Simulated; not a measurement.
# A homologous series of junctions, from (CH2)2 chain with direct metal-carbon ends, between Au (111) faces with adatoms

How fast does the conductance fall as the molecule grows?

Main program and level: unnamed code; DFT PBE, plane waves, PAW; relaxation of a junction, electrodes held but for their tips, in the first sound run; inputs show where later runs differ.

**1. The starting structure**

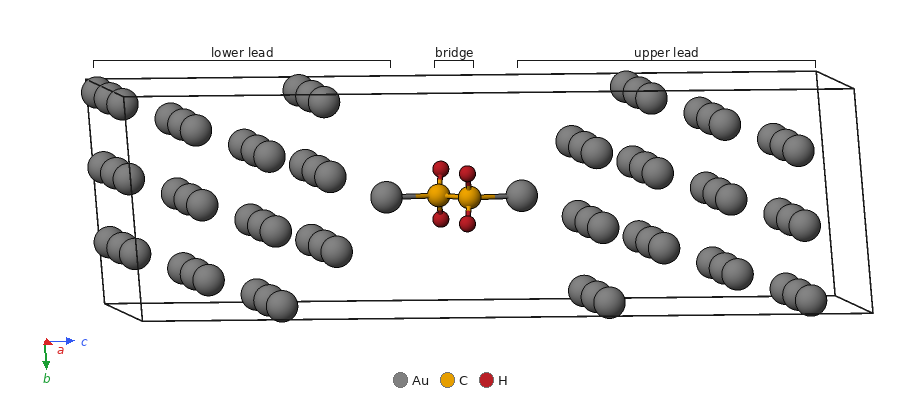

The cell as given, from the side, with the c axis across the page (gold grey, carbon orange, hydrogen red).

The cell holds 80 atoms: 74 Au, 2 C and 4 H. Its edges and angles: a = 8.825 Å, b = 8.825 Å, c = 26.114 Å, α = 90.0°, β = 90.0°, γ = 60.0°. Electrodes: Au (111) 3x3 face with an adatom; the apex atoms were set 4.835 Å apart; the free molecule is CC. Regions: lower lead, 37 atoms (37 Au); bridge, 6 atoms (2 C and 4 H); upper lead, 37 atoms (37 Au). The structure is stacked along c, and the current runs across the ab planes.

**2. Relaxing the junction, 80 atoms, molecule alkane C2, direct metal-carbon ends, units 2**

The bridge and the electrodes' tips relax, while 72 atoms stay at the lead's spacing, so that the ends still repeat as a lead.

File input.yaml:

```yaml
crystal:
  lattice:
    - [8.8246926292, 0.0, 0.0]
    - [4.4123463146, 7.6424079975, 0.0]
    - [0.0, 0.0, 26.1144672557]
  atoms:
    - { symbol: Au, position: [0.722222222, 0.722222222, 0.0] }
    - { symbol: Au, position: [0.722222222, 0.055555556, 0.0] }
    - { symbol: Au, position: [0.722222222, 0.388888889, 0.0] }
    - { symbol: Au, position: [0.055555556, 0.722222222, 0.0] }
    - { symbol: Au, position: [0.055555556, 0.055555556, 0.0] }
    - { symbol: Au, position: [0.055555556, 0.388888889, 0.0] }
    - { symbol: Au, position: [0.388888889, 0.722222222, 0.0] }
    - { symbol: Au, position: [0.388888889, 0.055555556, 0.0] }
    - { symbol: Au, position: [0.388888889, 0.388888889, 0.0] }
    - { symbol: Au, position: [0.833333333, 0.833333333, 0.091971132] }
    - { symbol: Au, position: [0.833333333, 0.166666667, 0.091971132] }
    - { symbol: Au, position: [0.833333333, 0.5, 0.091971132] }
    - { symbol: Au, position: [0.166666667, 0.833333333, 0.091971132] }
    - { symbol: Au, position: [0.166666667, 0.166666667, 0.091971132] }
    - { symbol: Au, position: [0.166666667, 0.5, 0.091971132] }
    - { symbol: Au, position: [0.5, 0.833333333, 0.091971132] }
    - { symbol: Au, position: [0.5, 0.166666667, 0.091971132] }
    - { symbol: Au, position: [0.5, 0.5, 0.091971132] }
    - { symbol: Au, position: [0.944444444, 0.944444444, 0.183942264] }
    - { symbol: Au, position: [0.944444444, 0.277777778, 0.183942264] }
    - { symbol: Au, position: [0.944444444, 0.611111111, 0.183942264] }
    - { symbol: Au, position: [0.277777778, 0.944444444, 0.183942264] }
    - { symbol: Au, position: [0.277777778, 0.277777778, 0.183942264] }
    - { symbol: Au, position: [0.277777778, 0.611111111, 0.183942264] }
    - { symbol: Au, position: [0.611111111, 0.944444444, 0.183942264] }
    - { symbol: Au, position: [0.611111111, 0.277777778, 0.183942264] }
    - { symbol: Au, position: [0.611111111, 0.611111111, 0.183942264] }
    - { symbol: Au, position: [0.055555556, 0.055555556, 0.275913397] }
    - { symbol: Au, position: [0.055555556, 0.388888889, 0.275913397] }
    - { symbol: Au, position: [0.055555556, 0.722222222, 0.275913397] }
    - { symbol: Au, position: [0.388888889, 0.055555556, 0.275913397] }
    - { symbol: Au, position: [0.388888889, 0.388888889, 0.275913397] }
    - { symbol: Au, position: [0.388888889, 0.722222222, 0.275913397] }
    - { symbol: Au, position: [0.722222222, 0.055555556, 0.275913397] }
    - { symbol: Au, position: [0.722222222, 0.388888889, 0.275913397] }
    - { symbol: Au, position: [0.722222222, 0.722222222, 0.275913397] }
    - { symbol: Au, position: [0.5, 0.5, 0.361446549] }
    - { symbol: C, position: [0.432118608, 0.499998308, 0.43635258] }
    - { symbol: C, position: [0.567882759, 0.499998335, 0.471676255] }
    - { symbol: H, position: [0.420238358, 0.383920898, 0.442912972] }
    - { symbol: H, position: [0.304160716, 0.616074922, 0.442913338] }
    - { symbol: H, position: [0.695840418, 0.383921092, 0.465115915] }
    - { symbol: H, position: [0.579764149, 0.616074766, 0.465115525] }
    - { symbol: Au, position: [0.5, 0.5, 0.546582318] }
    - { symbol: Au, position: [0.277777778, 0.277777778, 0.632115471] }
    - { symbol: Au, position: [0.277777778, 0.611111111, 0.632115471] }
    - { symbol: Au, position: [0.277777778, 0.944444444, 0.632115471] }
    - { symbol: Au, position: [0.611111111, 0.277777778, 0.632115471] }
    - { symbol: Au, position: [0.611111111, 0.611111111, 0.632115471] }
    - { symbol: Au, position: [0.611111111, 0.944444444, 0.632115471] }
    - { symbol: Au, position: [0.944444444, 0.277777778, 0.632115471] }
    - { symbol: Au, position: [0.944444444, 0.611111111, 0.632115471] }
    - { symbol: Au, position: [0.944444444, 0.944444444, 0.632115471] }
    - { symbol: Au, position: [0.388888889, 0.388888889, 0.724086603] }
    - { symbol: Au, position: [0.388888889, 0.722222222, 0.724086603] }
    - { symbol: Au, position: [0.388888889, 0.055555556, 0.724086603] }
    - { symbol: Au, position: [0.722222222, 0.388888889, 0.724086603] }
    - { symbol: Au, position: [0.722222222, 0.722222222, 0.724086603] }
    - { symbol: Au, position: [0.722222222, 0.055555556, 0.724086603] }
    - { symbol: Au, position: [0.055555556, 0.388888889, 0.724086603] }
    - { symbol: Au, position: [0.055555556, 0.722222222, 0.724086603] }
    - { symbol: Au, position: [0.055555556, 0.055555556, 0.724086603] }
    - { symbol: Au, position: [0.5, 0.5, 0.816057736] }
    - { symbol: Au, position: [0.5, 0.833333333, 0.816057736] }
    - { symbol: Au, position: [0.5, 0.166666667, 0.816057736] }
    - { symbol: Au, position: [0.833333333, 0.5, 0.816057736] }
    - { symbol: Au, position: [0.833333333, 0.833333333, 0.816057736] }
    - { symbol: Au, position: [0.833333333, 0.166666667, 0.816057736] }
    - { symbol: Au, position: [0.166666667, 0.5, 0.816057736] }
    - { symbol: Au, position: [0.166666667, 0.833333333, 0.816057736] }
    - { symbol: Au, position: [0.166666667, 0.166666667, 0.816057736] }
    - { symbol: Au, position: [0.611111111, 0.611111111, 0.908028868] }
    - { symbol: Au, position: [0.611111111, 0.944444444, 0.908028868] }
    - { symbol: Au, position: [0.611111111, 0.277777778, 0.908028868] }
    - { symbol: Au, position: [0.944444444, 0.611111111, 0.908028868] }
    - { symbol: Au, position: [0.944444444, 0.944444444, 0.908028868] }
    - { symbol: Au, position: [0.944444444, 0.277777778, 0.908028868] }
    - { symbol: Au, position: [0.277777778, 0.611111111, 0.908028868] }
    - { symbol: Au, position: [0.277777778, 0.944444444, 0.908028868] }
    - { symbol: Au, position: [0.277777778, 0.277777778, 0.908028868] }
kpoints:
  mp_grid: { grid: [2, 2, 1] }
scf:
  occupations: { method: fermi_dirac, width: 0.1 }
hamiltonian:
  xc: pbe
relax:
  constraints:
    - { sites: [0, 1, 2, 3, 4, 5, 6, 7, 8, 9, 10, 11, 12, 13, 14, 15, 16, 17, 18, 19, 20, 21, 22, 23, 24, 25, 26, 27, 28, 29, 30, 31, 32, 33, 34, 35, 44, 45, 46, 47, 48, 49, 50, 51, 52, 53, 54, 55, 56, 57, 58, 59, 60, 61, 62, 63, 64, 65, 66, 67, 68, 69, 70, 71, 72, 73, 74, 75, 76, 77, 78, 79] }
  f_tol: 0.05
  max_steps: 35
```

On the command line:

```console
$ dft run input.yaml --threads 16 --pin off --max-ram 61440MiB --backend cuda --events-out ev --progress --plain --runs-dir out --max-vram 78GiB
```

Numbers of over 12 decimals in the logs are rounded to 6 here.

The log of the run:

```text
Warning: the atoms were moved onto the symmetric positions of the space group found under crystal.symmetry.tolerance 1.0e-5 (fractional; no operation is sought that the atoms, as they stand in a round, miss by more than twice it, and no atom is moved by as much as it), and the run uses the moved positions. Before a round's move an operation carried an atom to 3.25e-5 Å from where it should land, the largest such dist [...]
[...]
SCF 1 converged in 7 iterations: F = -973607.088476 eV  dr2 = 3.25e-6
[...]
relax step   1: F+E_penalty+E_count = -973607.08847627 eV  Δ(F+E_penalty+E_count) = +0.000e0 eV  max|allowed force component| = 2.047e0 eV/Å  Δτ_max = 0.0000 Å  (7 SCF iters, dr2 threshold 6.25e-5 eV, accepted)
[...]
SCF 2 converged in 5 iterations: F = -973607.236806 eV  dr2 = 1.20e-5
relax step   2: F+E_penalty+E_count = -973607.23680590 eV  Δ(F+E_penalty+E_count) = -1.483e-1 eV  max|allowed force component| = 1.272e0 eV/Å  Δτ_max = 0.0487 Å  (5 SCF iters, dr2 threshold 1.00e-4 eV, accepted)
[...]
SCF 3 converged in 5 iterations: F = -973607.319975 eV  dr2 = 1.34e-5
relax step   3: F+E_penalty+E_count = -973607.31997517 eV  Δ(F+E_penalty+E_count) = -8.317e-2 eV  max|allowed force component| = 2.185e-1 eV/Å  Δτ_max = 0.0625 Å  (5 SCF iters, dr2 threshold 1.00e-4 eV, accepted)
[...]
relax step   4: F+E_penalty+E_count = -973607.32534049 eV  Δ(F+E_penalty+E_count) = -5.365e-3 eV  max|allowed force component| = 1.658e-1 eV/Å  Δτ_max = 0.0232 Å  (6 SCF iters, dr2 threshold 2.98e-6 eV, accepted)
[...]
SCF 5 converged in 6 iterations: F = -973607.326438 eV  dr2 = 5.20e-8
relax step   5: F+E_penalty+E_count = -973607.32643752 eV  Δ(F+E_penalty+E_count) = -1.097e-3 eV  max|allowed force component| = 4.331e-2 eV/Å  Δτ_max = 0.0293 Å  (6 SCF iters, accepted)
SCF converged after 6 iterations
[...]
- { symbol: Au, position: [0.944444, 0.611111, 0.183942] }
    - { symbol: Au, position: [0.277778, 0.944444, 0.183942] }
    - { symbol: Au, position: [0.277778, 0.277778, 0.183942] }
    - { symbol: Au, position: [0.277778, 0.611111, 0.183942] }
    - { symbol: Au, position: [0.611111111, 0.944444, 0.183942] }
    - { symbol: Au, position: [0.611111111, 0.277778, 0.183942] }
    - { symbol: Au, position: [0.611111, 0.611111, 0.183942] }
    - { symbol: Au, position: [0.055556, 0.055556, 0.275913] }
    - { symbol: Au, position: [0.055556, 0.388888889, 0.275913] }
    - { symbol: Au, position: [0.055556, 0.722222, 0.275913] }
    - { symbol: Au, position: [0.388889, 0.055556, 0.275913] }
    - { symbol: Au, position: [0.388889, 0.388888889, 0.275913] }
    - { symbol: Au, position: [0.388889, 0.722222, 0.275913] }
    - { symbol: Au, position: [0.722222222, 0.055556, 0.275913] }
    - { symbol: Au, position: [0.722222, 0.388888889, 0.275913] }
    - { symbol: Au, position: [0.722222, 0.722222, 0.275913] }
    - { symbol: Au, position: [0.497196, 0.498516, 0.360944] }
    - { symbol: C, position: [0.429890, 0.496547, 0.440976] }
    - { symbol: C, position: [0.570110, 0.503453, 0.467053] }
    - { symbol: H, position: [0.427163, 0.374140, 0.442938] }
    - { symbol: H, position: [0.299808, 0.613052, 0.442504] }
    - { symbol: H, position: [0.700192, 0.386948, 0.465525] }
    - { symbol: H, position: [0.572837, 0.625860, 0.465091] }
    - { symbol: Au, position: [0.502804, 0.501484, 0.547084] }
    - { symbol: Au, position: [0.277778, 0.277778, 0.632115] }
    - { symbol: Au, position: [0.277778, 0.611111, 0.632115] }
    - { symbol: Au, position: [0.277778, 0.944444, 0.632115] }
    - { symbol: Au, position: [0.611111111, 0.277778, 0.632115] }
    - { symbol: Au, position: [0.611111, 0.611111, 0.632115] }
    - { symbol: Au, position: [0.611111111, 0.944444, 0.632115] }
    - { symbol: Au, position: [0.944444, 0.277778, 0.632115] }
    - { symbol: Au, position: [0.944444, 0.611111, 0.632115] }
    - { symbol: Au, position: [0.944444, 0.944444, 0.632115] }
    - { symbol: Au, position: [0.388889, 0.388888889, 0.724087] }
    - { symbol: Au, position: [0.388889, 0.722222, 0.724087] }
    - { symbol: Au, position: [0.388889, 0.055556, 0.724087] }
    - { symbol: Au, position: [0.722222, 0.388888889, 0.724087] }
    - { symbol: Au, position: [0.722222, 0.722222, 0.724087] }
    - { symbol: Au, position: [0.722222222, 0.055556, 0.724087] }
    - { symbol: Au, position: [0.055556, 0.388888889, 0.724087] }
    - { symbol: Au, position: [0.055556, 0.722222, 0.724087] }
    - { symbol: Au, position: [0.055556, 0.055556, 0.724087] }
    - { symbol: Au, position: [0.5, 0.5, 0.816058] }
    - { symbol: Au, position: [0.500000, 0.833333, 0.816058] }
    - { symbol: Au, position: [0.500000, 0.166666667, 0.816058] }
    - { symbol: Au, position: [0.833333, 0.5, 0.816058] }
    - { symbol: Au, position: [0.833333, 0.833333, 0.816058] }
    - { symbol: Au, position: [0.833333, 0.166666667, 0.816058] }
    - { symbol: Au, position: [0.166667, 0.5, 0.816058] }
    - { symbol: Au, position: [0.166667, 0.833333, 0.816058] }
    - { symbol: Au, position: [0.166667, 0.166666667, 0.816058] }
    - { symbol: Au, position: [0.611111, 0.611111, 0.908029] }
    - { symbol: Au, position: [0.611111111, 0.944444, 0.908029] }
    - { symbol: Au, position: [0.611111111, 0.277778, 0.908029] }
    - { symbol: Au, position: [0.944444, 0.611111, 0.908029] }
    - { symbol: Au, position: [0.944444, 0.944444, 0.908029] }
    - { symbol: Au, position: [0.944444, 0.277778, 0.908029] }
    - { symbol: Au, position: [0.277778, 0.611111, 0.908029] }
    - { symbol: Au, position: [0.277778, 0.944444, 0.908029] }
    - { symbol: Au, position: [0.277778, 0.277778, 0.908029] }
```

It took 10 s on 1 × NVIDIA GB200 with 16 threads of Arm Neoverse V2, shared host; peak memory 1.8 GiB; 29 s of CPU time.

Relaxation path:

```csv
step,energy less that of the first step (eV),largest force component (eV/Å)
1,0.0000,2.0471
2,-0.1483,1.2724
3,-0.2315,0.2185
4,-0.2369,0.1658
5,-0.2380,0.0433
```

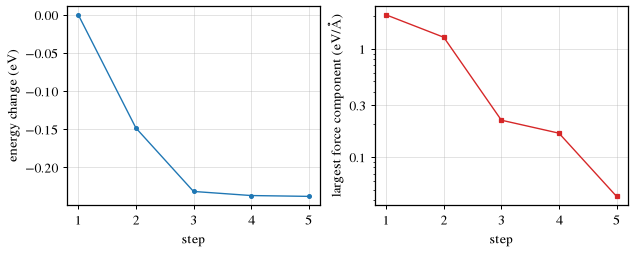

Energy and largest force along the relaxation.

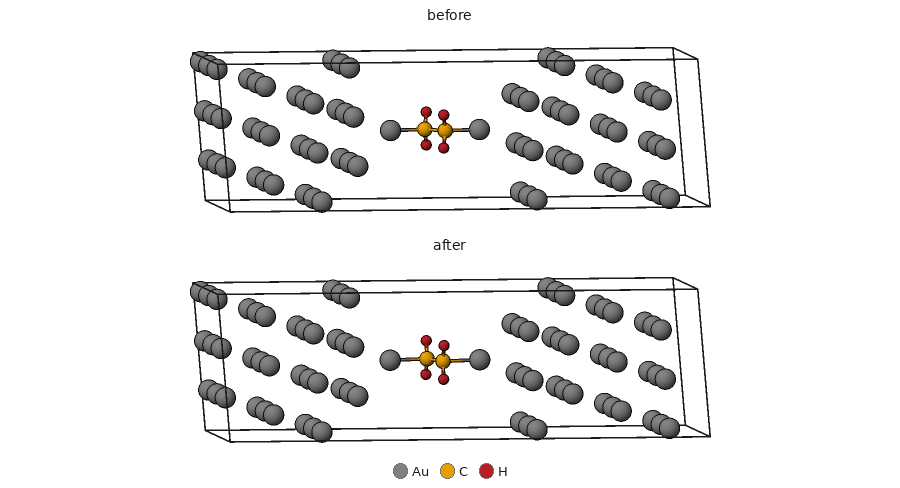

Before and after, at one scale.

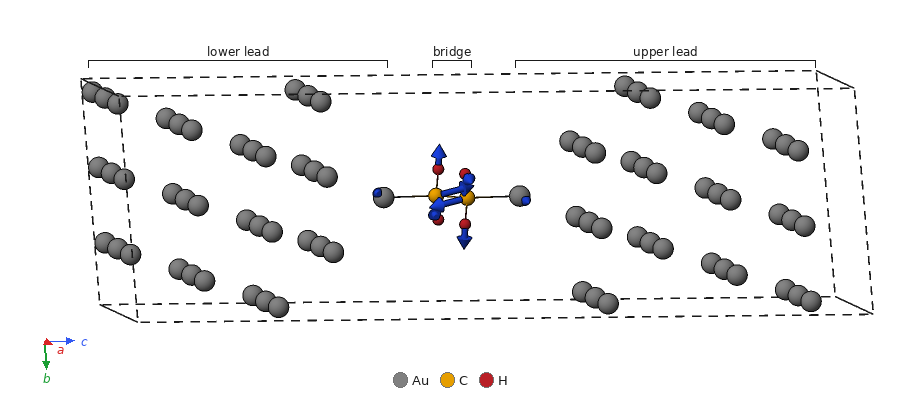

Displacements in the relaxation, exaggerated; the longest in the cell stands for 0.13 Å.

The atoms that moved most (Å):

```csv
atom,dx,dy,dz,length
C39,0.035,0.026,-0.121,0.128
C38,-0.035,-0.026,0.121,0.128
H43,-0.018,0.075,-0.001,0.077
H40,0.018,-0.075,0.001,0.077
H42,0.052,0.023,0.011,0.058
H41,-0.052,-0.023,-0.011,0.058
Au44,0.031,0.011,0.013,0.036
Au37,-0.031,-0.011,-0.013,0.036
```

This step gave:

* energy at zero smearing: -973606.7121 eV

The largest force component on a free atom ends at 0.043 eV/Å, under the limit of 0.05. The apex atoms end 4.86 Å apart, and their nearest bridge atoms lie at 2.18 Å (Au–C) and 2.18 Å (Au–C).

(Part 1 of 5 ends here.)

[Logs are printed without paths, hosts, clocks, repeated set-up lines and the standing remarks that a program may print on its own settings, such as how far it seeks lower states.]

[Hosts, paths, dates, database ids (printed as entryN), source tags and the programs' standing remarks are cut or masked in the printed files.]
